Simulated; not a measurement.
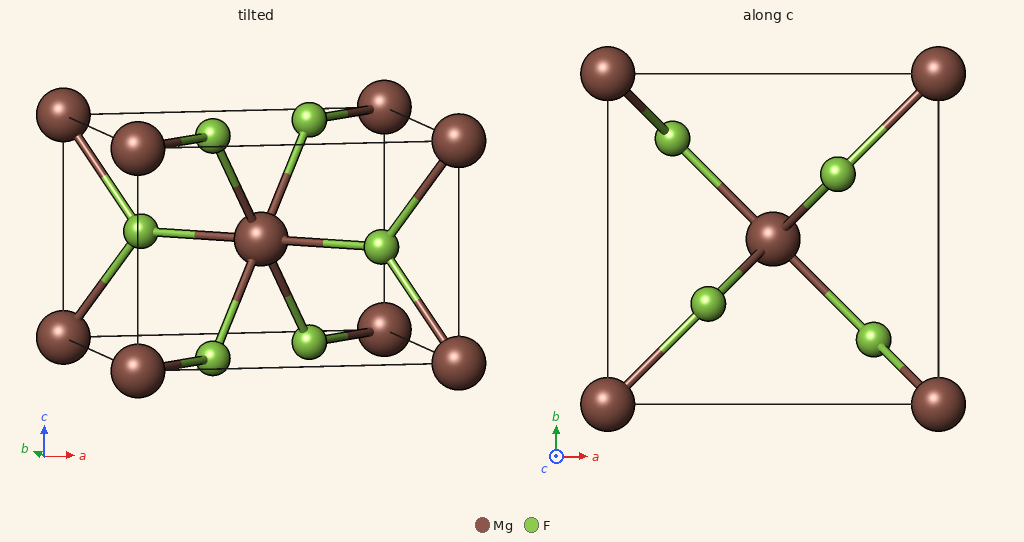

An orthographic ball-and-stick view of the structure, slightly off an axis and along the c axis. The lines enclose the conventional unit cell; boundary atoms appear with their images.

MgF$_{2}$, rutile, space group P4_2/mnm (No. 136), a = 4.622 Å, b = 4.622 Å, c = 3.137 Å, α = 90.00°, β = 90.00°, γ = 90.00°. Starting structure: a structure type filled with these elements by a generator (whether the compound takes this form wasn't checked). The cell was then strained or its atoms displaced on purpose. It was the input of a calculation with the program.

This one geometry was computed with an electronic-structure code (DFT, plane waves, PAW) at three levels of theory: PBE, HSE06 and r2SCAN. It was relaxed with r2SCAN and then strained.

Q: Which level gives the highest pressure at this volume, and what does that say about its equilibrium volume?

A: Highest: PBE (1.6 GPa), which points to the largest equilibrium volume. Lowest, with the smallest volume: r2SCAN (-3.1 GPa). Levels within 0.5 GPa of each other can't be told apart.

Q: How does the band gap change with the level of theory?

A: PBE: a gap of 6.92 eV, direct; r2SCAN: a gap of 7.82 eV, direct; HSE06: a gap of 9.21 eV, direct.

Q: Collect the results in a table.

A:
| level | cutoff (eV) | k-mesh of the run's cell | gap (eV) | pressure (GPa) |
| --- | --- | --- | --- | --- |
| PBE | 420 | 6×6×8 | 6.92 | 1.6 |
| HSE06 | 420 | 4×4×6 | 9.21 | -2.1 |
| r2SCAN | 500 | 6×6×8 | 7.82 | -3.1 |

Gaps are taken on the k-mesh, the band path or extra points of each run.

Wall-clock times with 6 atoms in the input: PBE single point, 2 s on 2 threads; r2SCAN single point, 4.3 s on 2 threads; HSE06 single point, 16 s on one NVIDIA H100 GPU, with 2 threads. They ran on 2 threads of AMD EPYC 7R13 (Zen 3), plus one NVIDIA H100 GPU for one of the runs. The times give a sense of scale, and aren't a controlled comparison. The hosts were shared, so the times are rough. The program was a development build.
